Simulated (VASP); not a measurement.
# PtS₂: 7 runs along one coordinate

System: PtS₂ (R-3m, 3 atoms in the cell).
Method: Kohn-Sham DFT of a periodic cell, PBE, VASP PAW PBE potentials, recommended, no spin polarisation (VASP 6.6.1).

The 7 runs differ only in the geometry, by an even scaling of the cell at fixed fractional positions. The structure was built on a prototype by a generator; it need not be a known phase.

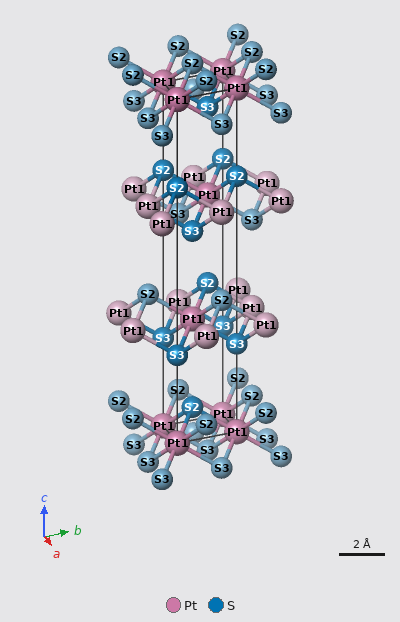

Figure 1. The structure of run 4 (ball-and-stick view of the cell 3 times as large as that of the calculation, set on its symmetry axes, seen slightly off an axis; neighbours outside the cell are drawn fainter; atoms are numbered from 1 in the order of the input).

### INCAR of run 4
```
ALGO = Normal ; EDIFF = 1E-7
ENCUT = 520 ; GGA = PE
ISIF = 2 ; ISMEAR = -1
LASPH = T ; LCHARG = F
LREAL = F ; LWAVE = F
NBANDS = 18 ; NELM = 60
PREC = Accurate ; SIGMA = 0.05
```

### KPOINTS of run 4
```
k-points
0
Gamma
  9 9 9
```

### POSCAR of run 4
```
PtS2
1.0
    1.7717700000      1.0229300000      5.3362000000
   -1.7717700000      1.0229300000      5.3362000000
    0.0000000000     -2.0458600000      5.3362000000
Pt S
1 2
Direct
    0.0000000000      0.0000000000      0.0000000000
    0.7438500000      0.7438500000      0.7438500000
    0.2561500000      0.2561500000      0.2561500000
```

Command:
```bash
cat potpaw_PBE.64/Pt/POTCAR potpaw_PBE.64/S/POTCAR > POTCAR
mpirun -np 1 vasp_std > vasp.out
```

Run 3 has the same physical settings and fractional positions; its lattice vectors (Å) are:
```
   1.759879    1.016064    5.300385
  -1.759879    1.016064    5.300385
   0.000000   -2.032129    5.300385
```

### Results, with one run withheld

| run | volume per atom (Å³) | free energy per atom, from the lowest run given (meV) | pressure (GPa) | gap on the mesh (eV) |
| --- | --- | --- | --- | --- |
| 1 | 18.182 | 59.74 | 12.85 | 0.86 |
| 2 | 18.569 | 33.07 | 9.16 | 0.87 |
| 3 | 18.956 | ? | ? | ? |
| 4 | 19.343 | 4.06 | 2.94 | 0.88 |
| 5 | 19.729 | 0.00 | 0.33 | 0.88 |
| 6 | 20.116 | 1.91 | −2.00 | 0.89 |
| 7 | 20.503 | 9.12 | −4.08 | 0.89 |

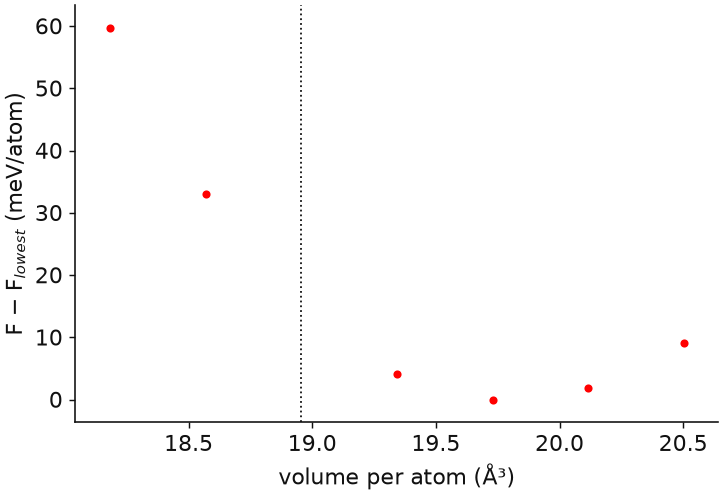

Figure 2. Free energy per atom of the runs given; the dotted line marks run 3.

Estimate the energy of run 3 from the others.

A cubic polynomial in V^(−2/3) (the Birch–Murnaghan form), fitted to the 6 runs given, misses them by at most 0.01 meV per atom. With x = V^(−2/3) − 0.13861 Å⁻², it reads F = 3.4315 + 3617.6 x + 9.3858e+05 x² + 2.8266e+06 x³ (meV per atom). At run 3 it gives 14.81 meV per atom, and the run itself gives 14.81. The slope of the fit gives a pressure −dF/dV of 5.94 GPa there, and the run prints 5.88 GPa. The two needn't agree exactly: the fit is approximate, and the printed stress carries an error of its own. The fit has its minimum at 19.793 Å³ per atom, where V d²F/dV² gives 124 GPa. Cell shape and fractional positions are held, so this is the stiffness under even scaling; the relaxed bulk modulus wasn't computed and can be far lower in a crystal of layers, chains or molecules like this one. The gap on the mesh lies between 0.86 eV (run 1) and 0.89 eV (run 6); run 3 has 0.87 eV. These are gaps of this functional on this mesh, which can miss the band edges; they aren't the measured gap.

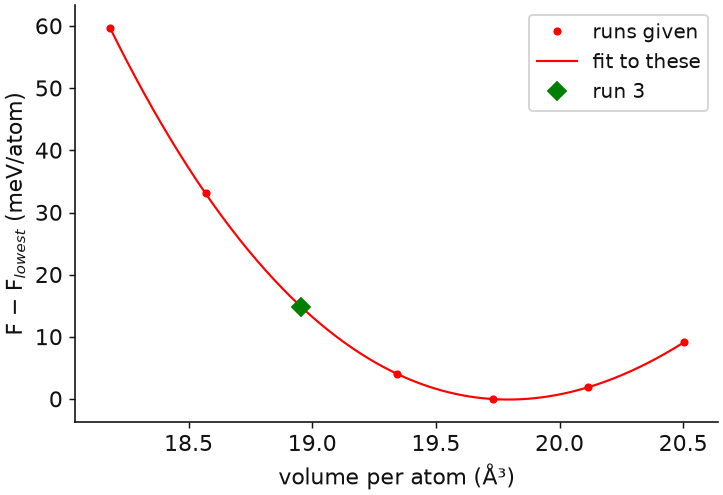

Figure 3. The fit and the withheld run.

### OSZICAR and lines of OUTCAR (run 3)
```
N       E                     dE             d eps       ncg     rms          rms(c)
DAV:   1     0.113843519969E+03    0.11384E+03   -0.10350E+04  3100   0.109E+03
DAV:   2    -0.110417575199E+02   -0.12489E+03   -0.12042E+03  3688   0.220E+02
DAV:   3    -0.166555296693E+02   -0.56138E+01   -0.55764E+01  3932   0.475E+01
DAV:   4    -0.167160354422E+02   -0.60506E-01   -0.60470E-01  3984   0.543E+00
DAV:   5    -0.167170678577E+02   -0.10324E-02   -0.10323E-02  4064   0.689E-01    0.186E+01
DAV:   6    -0.155970736159E+02    0.11200E+01   -0.58245E+00  3200   0.241E+01    0.120E+01
DAV:   7    -0.153742886381E+02    0.22278E+00   -0.11727E+00  3208   0.109E+01    0.595E+00
DAV:   8    -0.153554003483E+02    0.18888E-01   -0.61613E-02  3432   0.182E+00    0.114E+00
DAV:   9    -0.153522133541E+02    0.31870E-02   -0.92606E-03  3664   0.996E-01    0.204E-01
DAV:  10    -0.153524784696E+02   -0.26512E-03   -0.14980E-03  3704   0.250E-01    0.953E-02
DAV:  11    -0.153525297917E+02   -0.51322E-04   -0.69097E-05  3880   0.650E-02    0.405E-02
DAV:  12    -0.153525370455E+02   -0.72538E-05   -0.14170E-05  3676   0.326E-02    0.117E-02
DAV:  13    -0.153525390741E+02   -0.20286E-05   -0.19164E-06  3960   0.988E-03    0.440E-03
DAV:  14    -0.153525396156E+02   -0.54152E-06   -0.56267E-07  3664   0.482E-03    0.150E-03
DAV:  15    -0.153525396016E+02    0.14078E-07   -0.45352E-08  3230   0.180E-03
   1 F= -.15352540E+02 E0= -.15352536E+02  d E =-.667573E-05
[... from OUTCAR:]
  free energy    TOTEN  =       -15.35253960 eV
  energy without entropy =      -15.35253293  energy(sigma->0) =      -15.35253626
 E-fermi :   6.5013     XC(G=0): -10.3778     alpha+bet :-11.6041
  free  energy   TOTEN  =       -15.3525396016 eV
  energy  without entropy=      -15.3525329258  energy(sigma->0) =      -15.35253626
```

Notes: Spin–orbit coupling is left out, which matters for Pt.

Wall-clock times with 3 atoms in the input: PBE equation of state (6 runs), 2.3 to 4.3 min each; PBE single point, 4 min. They ran on one MPI rank of Intel Xeon Platinum 8559C (Emerald Rapids). This isn't a like-for-like benchmark. The hosts were shared, so the times are rough.
